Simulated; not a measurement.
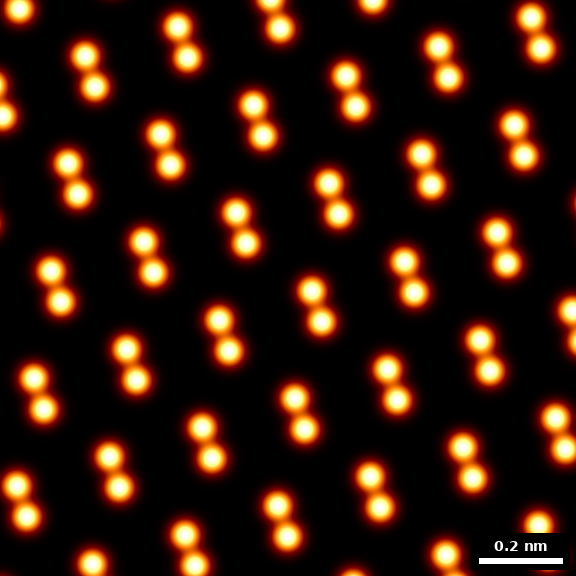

Z-contrast image of Pt (P6_3/mmc, No. 194) along [101]. Simulated incoherent Z contrast: every atom adds Z^1.7 spread by a probe of 0.50 Å full width; channelling and multiple scattering are left out. The display is stretched by a gamma of 0.8; percentages refer to the linear signal. Structure: a calculation's starting geometry; the starting structure was generated, so it need not be a known form of this composition.

Q: What can be read from this image?

A: The columns repeat on a centred rectangular net of 2.36 × 4.73 Å (plane group c2mm). All columns are alike (Pt). The shortest distance between visible columns is 0.79 Å in projection. Along the beam the structure repeats every 5.42 Å (by the cell; the image doesn't show it).

Run time: the calculation behind this (2 atoms in its input) took 16 s (wall time) on 2 threads of Arm Neoverse V2. The host was shared, so the time is rough. The program was a development build.
